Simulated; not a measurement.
**Te2Pt: how the settings move a single-point run**

Question: which choices in the input matter for Te2Pt?

Program: an electronic-structure code. Level of theory: reference: DFT, HSE06, plane waves, PAW. These are calculated values, not measurements.

3 further runs of the same task are left out: 1 for a known fault of the program, 2 that didn't finish.

## (1) Starting point

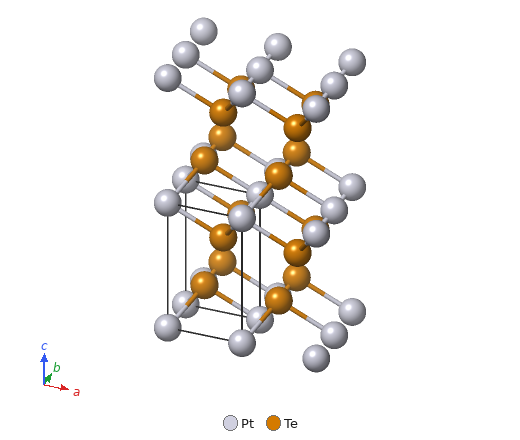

Start, viewed slightly off an axis; platinum light grey, tellurium orange. 2×2×2 cells are drawn. Atoms on the faces are drawn again on the opposite ones.

Coordinates:

```cif
data_structure
_symmetry_space_group_name_H-M 'P-3m1'
_symmetry_Int_Tables_number 164
_cell_length_a 4.0382
_cell_length_b 4.0382
_cell_length_c 5.3110
_cell_angle_alpha 90.000
_cell_angle_beta 90.000
_cell_angle_gamma 120.000
_cell_volume 75.00
loop_
_atom_site_label
_atom_site_type_symbol
_atom_site_symmetry_multiplicity
_atom_site_Wyckoff_symbol
_atom_site_fract_x
_atom_site_fract_y
_atom_site_fract_z
_atom_site_occupancy
Pt1 Pt 1 a 0.00000 0.00000 0.00000 1
Te1 Te 2 d 0.33333 0.66667 0.25685 1
```

## (2) Baseline

Contents of input.yaml:

```yaml
crystal:
  lattice:
    - [4.0381770495, 0.0, 0.0]
    - [-2.0190885248, 3.4971639098, 0.0]
    - [0.0, 0.0, 5.3109615756]
  atoms:
    - { symbol: Pt, position: [0.0, 0.0, 0.0] }
    - { symbol: Te, position: [0.3333333333, 0.6666666667, 0.2568463255] }
    - { symbol: Te, position: [0.6666666667, 0.3333333333, 0.7431536745] }
kpoints:
  mp_grid: { grid: [6, 6, 2] }
hamiltonian:
  xc: hse06
scf:
  occupations: { method: fermi_dirac, width: 0.02 }
  n_extra_bands: 4
output:
  forces: true
  stress: true
  eigenvalues: true
```

On the command line:

```
$ dft run input.yaml --threads 4 --pin off --max-ram 3686MiB --backend cpu --events-out ev --progress --plain --runs-dir out
```

The log of the run, shortened:

```text
Warning: output.stress: scf.convergence.dr2_threshold = 1e-7 eV (the SCF's general default) is looser than the 3e-10 eV advised for a printed stress (1e-10 eV for each atom of the cell: 3). What an SCF threshold leaves in a stress goes as its square root, and in the free energy as the [...]
Warning: output.stress: scf.exx.energy_threshold = 1e-6 eV is looser than the 3e-8 eV advised for a stress under a hybrid functional (1e-8 eV for each atom of the cell: 3). Every SCF of the exchange loop can meet its threshold on dr2 while the loop round them stops early: no threshold on [...]
Warning: RAYON_NUM_THREADS=4 ignored (pool sized by the plan → 4); use --threads N
scf.n_extra_bands = 4 over 25 filled bands (N_el = 50.0): the run solves 29 bands
[...]
Pseudopotentials: kind: paw
Pseudopotential: Pt, paw, valence charge 18, recommended cutoff 420 eV (normal), Pt.paw
Pseudopotential: Te, paw, valence charge 16, recommended cutoff 420 eV (normal), Te.paw
Functional definition: HSE06
[...]
Crystal: 3 atoms, lattice volume = 75.002 Å³
Basis set: ecut = 420 eV, 1433 PW (Γ), exchange–correlation on 54×54×72 points (8 copies of the dense FFT grid, shifted against one another)
Bands: 29, of which v1, the nominal top of the filled ones, is band 25 counted from 1 (24 counted from 0)
Symmetry: 12 space group operations
Space group: P-3m1 (ITA 164), of the structure as read, at distance tolerance 4.2e-5 Å
k-points: 14 of 72
[...]
SCF iter   1: F=—  HF=-26484.059361 eV  |F-HF|=—  |Δ(HF+E_count)|=         —  Δρ=5.47e-3  dr2=2.86e-2  ethr=1.77e-3  ⟨swp⟩=7.9  Hψ=1635  notcnv=0
[...]
Frozen-core exchange: fock
[...]
SCF 2 stopped early in 6 iterations: F = -26495.260749 eV  dr2 = 6.11e-6
[...]
hybrid outer 1: dexx = +1.905e-2 eV, tail = 1.65e-4 eV
[...]
Frozen-core exchange: fock
[...]
SCF iter   5: F=-26495.260918 eV  HF=-26495.260918 eV  |F-HF|=6.55e-10  |Δ(HF+E_count)|=   1.68e-9  Δρ=1.65e-6  dr2=1.05e-9  ethr=3.00e-11  ⟨swp⟩=4.1  Hψ=1048  notcnv=0  defer=3
[...]
hybrid outer 2: dexx = +1.399e-6 eV, tail = 3.84e-8 eV, Δε = 1.99e-3 eV (about 5.20e-5 eV left of the loop's levels), ΔF = 1.37e-4 eV/Å (tail 3.29e-4)
hybrid SCF converged: 2 outer / 11 inner (+10 warm-up), last move |dexx| = 1.40e-6 eV, tail = 3.84e-8 eV
Stability not checked: this state was not tested for a lower state beside it, because the functional holds exact exchange (a hybrid, or Hartree-Fock), whose exchange loop this test does not read (fock_operator; see scf.lower_state_search)
Free energy (F): -26495.260918 eV
Frozen-core exchange: fock
[...]
E sigma→0 (E₀):  -26495.260289 eV
Entropy (-TS):   -0.001259 eV (-0.420 meV/atom)
Fermi energy:    13.128674 eV
[...]
--- Forces (eV/Å), atoms counted from 1 ---
  atom   1  Pt     0.00000000    -0.00000000     0.00000000
  atom   2  Te    -0.00000000    -0.00000000    -0.31179906
  atom   3  Te     0.00000000     0.00000000     0.31179906
[...]
--- Stress (GPa, compression-positive) ---
       -0.339979      -0.000000      -0.000000
       -0.000000      -0.339979       0.000000
       -0.000000       0.000000      -0.340277
  P = ⅓ Tr σ = -0.3401 GPa (-3.401 kbar)
--- Band table (eV; the first three rows and the last of 14) ---
[...]
```

It took 73 s on 4 threads of an x86-64 CPU, shared host; peak memory 1.3 GiB.

## (3) Variant: xc pbe0

input.yaml, as its differences from that of step 2:

```diff
@@ -12,3 +12,3 @@
 hamiltonian:
-  xc: hse06
+  xc: pbe0
 scf:
```

On the command line:

```
$ dft run input.yaml --threads 4 --pin off --max-ram 3686MiB --backend cpu --events-out ev --progress --plain --runs-dir out
```

The log of the run, shortened:

```text
Warning: output.stress: scf.convergence.dr2_threshold = 1e-7 eV (the SCF's general default) is looser than the 3e-10 eV advised for a printed stress (1e-10 eV for each atom of the cell: 3). What an SCF threshold leaves in a stress goes as its square root, and in the free energy as the [...]
Warning: output.stress: scf.exx.energy_threshold = 1e-6 eV is looser than the 3e-8 eV advised for a stress under a hybrid functional (1e-8 eV for each atom of the cell: 3). Every SCF of the exchange loop can meet its threshold on dr2 while the loop round them stops early: no threshold on [...]
Warning: RAYON_NUM_THREADS=4 ignored (pool sized by the plan → 4); use --threads N
scf.n_extra_bands = 4 over 25 filled bands (N_el = 50.0): the run solves 29 bands
[...]
Pseudopotentials: kind: paw
Pseudopotential: Pt, paw, valence charge 18, recommended cutoff 420 eV (normal), Pt.paw
Pseudopotential: Te, paw, valence charge 16, recommended cutoff 420 eV (normal), Te.paw
Functional definition: PBE0
[...]
Crystal: 3 atoms, lattice volume = 75.002 Å³
Basis set: ecut = 420 eV, 1433 PW (Γ), exchange–correlation on 54×54×72 points (8 copies of the dense FFT grid, shifted against one another)
[...]
Frozen-core exchange: fock
[...]
SCF iter   2: F=-26490.732497 eV  HF=-26490.732497 eV  |F-HF|=2.87e-10  |Δ(HF+E_count)|=   1.12e-9  Δρ=8.04e-7  dr2=4.02e-10  ethr=1.92e-12 (applied; sched 1.34e-12)  ⟨swp⟩=4.1  Hψ=1245  notcnv=0  defer=1
[...]
hybrid outer 4: dexx = +9.737e-10 eV, tail = 8.53e-10 eV, Δε = 6.00e-5 eV (about 1.09e-5 eV left of the loop's levels), ΔF = 2.82e-7 eV/Å (tail 1.21e-4)
hybrid SCF converged: 4 outer / 28 inner (+10 warm-up), last move |dexx| = 9.74e-10 eV, tail = 8.53e-10 eV
Stability not checked: this state was not tested for a lower state beside it, because the functional holds exact exchange (a hybrid, or Hartree-Fock), whose exchange loop this test does not read (fock_operator; see scf.lower_state_search)
Free energy (F): -26490.732497 eV
Frozen-core exchange: fock
[...]
E sigma→0 (E₀):  -26490.731872 eV
Entropy (-TS):   -0.001250 eV (-0.417 meV/atom)
Fermi energy:    13.332328 eV
[...]
--- Forces (eV/Å), atoms counted from 1 ---
  atom   1  Pt    -0.00000000    -0.00000000     0.00000000
  atom   2  Te    -0.00000000    -0.00000000    -0.35196819
  atom   3  Te     0.00000000     0.00000000     0.35196819
[...]
--- Stress (GPa, compression-positive) ---
       -0.405209      -0.000000      -0.000000
       -0.000000      -0.405209       0.000000
       -0.000000       0.000000      -0.191855
  P = ⅓ Tr σ = -0.3341 GPa (-3.341 kbar)
--- Band table (eV; the first three rows and the last of 14) ---
[...]
```

It took 92 s on 4 threads of an x86-64 CPU, shared host; peak memory 1.4 GiB.

Total energies don't compare across a change of functional; the largest force goes from 0.31 to 0.35 eV/Å.

## (4) Variant: exchange pbe, correlation pbe, coeff 0.2, omega 0.5

input.yaml, as its differences from that of step 2:

```diff
@@ -12,3 +12,3 @@
 hamiltonian:
-  xc: hse06
+  xc: { exchange: pbe, correlation: pbe, exx: { coeff: 0.2, omega: 0.5 } }
 scf:
```

On the command line:

```
$ dft run input.yaml --threads 4 --pin off --max-ram 3686MiB --backend cpu --events-out ev --progress --plain --runs-dir out
```

The log of the run, shortened:

```text
Warning: output.stress: scf.convergence.dr2_threshold = 1e-7 eV (the SCF's general default) is looser than the 3e-10 eV advised for a printed stress (1e-10 eV for each atom of the cell: 3). What an SCF threshold leaves in a stress goes as its square root, and in the free energy as the [...]
Warning: output.stress: scf.exx.energy_threshold = 1e-6 eV is looser than the 3e-8 eV advised for a stress under a hybrid functional (1e-8 eV for each atom of the cell: 3). Every SCF of the exchange loop can meet its threshold on dr2 while the loop round them stops early: no threshold on [...]
Warning: RAYON_NUM_THREADS=4 ignored (pool sized by the plan → 4); use --threads N
scf.n_extra_bands = 4 over 25 filled bands (N_el = 50.0): the run solves 29 bands
[...]
Pseudopotentials: kind: paw
Pseudopotential: Pt, paw, valence charge 18, recommended cutoff 420 eV (normal), Pt.paw
Pseudopotential: Te, paw, valence charge 16, recommended cutoff 420 eV (normal), Te.paw
Functional definition: unnamed
[...]
Crystal: 3 atoms, lattice volume = 75.002 Å³
Basis set: ecut = 420 eV, 1433 PW (Γ), exchange–correlation on 54×54×72 points (8 copies of the dense FFT grid, shifted against one another)
[...]
Frozen-core exchange: fock
[...]
SCF iter   5: F=-26492.832951 eV  HF=-26492.832951 eV  |F-HF|=3.64e-10  |Δ(HF+E_count)|=  1.64e-10  Δρ=5.52e-7  dr2=4.13e-10  ethr=7.33e-12  ⟨swp⟩=3.6  Hψ=1051  notcnv=0  defer=2
[...]
hybrid outer 2: dexx = +1.573e-7 eV, tail = 4.51e-9 eV, Δε = 1.33e-3 eV (about 2.92e-5 eV left of the loop's levels), ΔF = 1.83e-3 eV/Å (tail 2.86e-4)
hybrid SCF converged: 2 outer / 12 inner (+8 warm-up), last move |dexx| = 1.57e-7 eV, tail = 4.51e-9 eV
Stability not checked: this state was not tested for a lower state beside it, because the functional holds exact exchange (a hybrid, or Hartree-Fock), whose exchange loop this test does not read (fock_operator; see scf.lower_state_search)
Free energy (F): -26492.832951 eV
Frozen-core exchange: fock
[...]
E sigma→0 (E₀):  -26492.831530 eV
Entropy (-TS):   -0.002842 eV (-0.947 meV/atom)
Fermi energy:    13.163624 eV
[...]
--- Forces (eV/Å), atoms counted from 1 ---
  atom   1  Pt     0.00000000    -0.00000000     0.00000000
  atom   2  Te    -0.00000000    -0.00000000    -0.02245542
  atom   3  Te     0.00000000     0.00000000     0.02245542
[...]
--- Stress (GPa, compression-positive) ---
        1.528309      -0.000000      -0.000000
       -0.000000       1.528309       0.000000
       -0.000000       0.000000       1.128389
  P = ⅓ Tr σ = 1.3950 GPa (13.950 kbar)
--- Band table (eV; the first three rows and the last of 14) ---
[...]
```

Run time: 60 s. Hardware: 4 threads of an x86-64 CPU, shared host; peak memory 1.4 GiB.

After a change of functional the difference of the totals has no physical meaning; the pressure goes from -0.3 to 1.4 GPa and the largest force goes from 0.31 to 0.02 eV/Å. At this fixed cell a higher pressure means that this functional prefers a larger volume than the reference.

## (5) All runs together

```
                                                   run     ending   energy change  pressure (GPa)  gap (eV)  force (eV/Å)  cycles  time
                                             reference  converged               -            -0.3      0.00          0.31      21  73 s
                                            1: xc pbe0  converged  not comparable            -0.3      0.00          0.35      38  92 s
2: exchange pbe, correlation pbe, coeff 0.2, omega 0.5  converged  not comparable             1.4      0.00          0.02      20  60 s
```

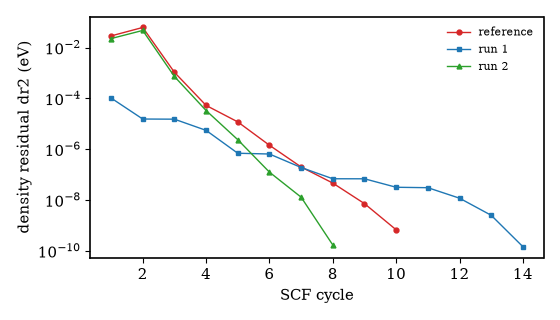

Residual by cycle in the longest SCF loop of each run; runs are numbered as in the table.

The totals of these runs aren't set against each other here.
